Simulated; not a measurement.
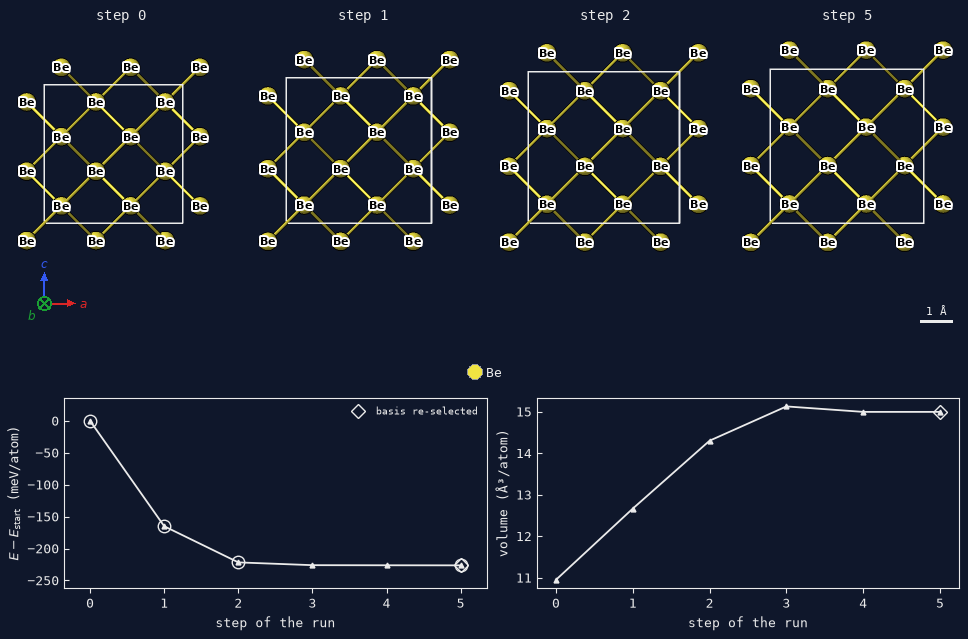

Frames of a relaxation of solid Be (a generated structure, set up in Fd-3m), marked on the history of the run. A ball-and-stick model of the conventional cell (4 times the calculation's cell), seen along the b axis. Lengths and directions refer to the drawn axes.

Phase: diamond.

All numbers below come from DFT, r2SCAN, plane waves (500 eV) with PAW, scalar-relativistic. Set-up: plane-wave cutoff 500 eV; k-point mesh 12 × 12 × 12; occupations fermi dirac; smearing width 0.1 eV; no spin polarisation; cell and atoms relaxed; force threshold 0.01 eV/Å; at most 60 steps.

**What happens along the run?**

After 4 accepted moves (5 points after the start) the energy has fallen by 226 meV per atom. All forces vanish by symmetry, so only the cell relaxes. Pressure: 22.52 GPa at the start and 0.00 GPa at the end. At 1 point the geometry stayed and the basis and grid were re-selected for the new cell (energy shift of 0.1 meV per atom at most each time). The atoms keep their places relative to the cell (all moves are under 0.005 Å). The volume changes by +36.9 %, with a = b = c 4.441 → 4.932 Å (+11.0 %). Some distances before and after: Be–Be 1.923 → 2.136 Å. The space group stays Fd-3m (No. 227). Energy changes below include the shifts from bases selected anew. From step 0 to 1: volume +15.7 %, energy −165 meV per atom. From step 1 to 2: volume +12.9 %, energy −56.6 meV per atom. From step 2 to 5: volume +4.8 %, energy −4.6 meV per atom.

```
step  E − E(0), meV/atom  pressure, GPa  volume, Å³/atom                      note
   0                0.00          22.52           10.952                          
   1             -165.07           9.52           12.667                          
   2             -221.69           2.18           14.302                          
   3             -226.05          -0.38           15.128                          
   4             -226.21          -0.01           14.996                          
   5             -226.33           0.00           14.996  same geometry, new basis
```

Cost: the r2SCAN relaxation behind this (2 atoms in its input) needed 15 s (wall time) on one thread of Intel Xeon Platinum 8259CL (Skylake/Cascade Lake). Command: `dft run input.yaml --threads 1 --pin off --max-ram 3584MiB --backend cpu --events-out ev --progress --plain --runs-dir out`. The host was shared with other jobs. The program was a development build.
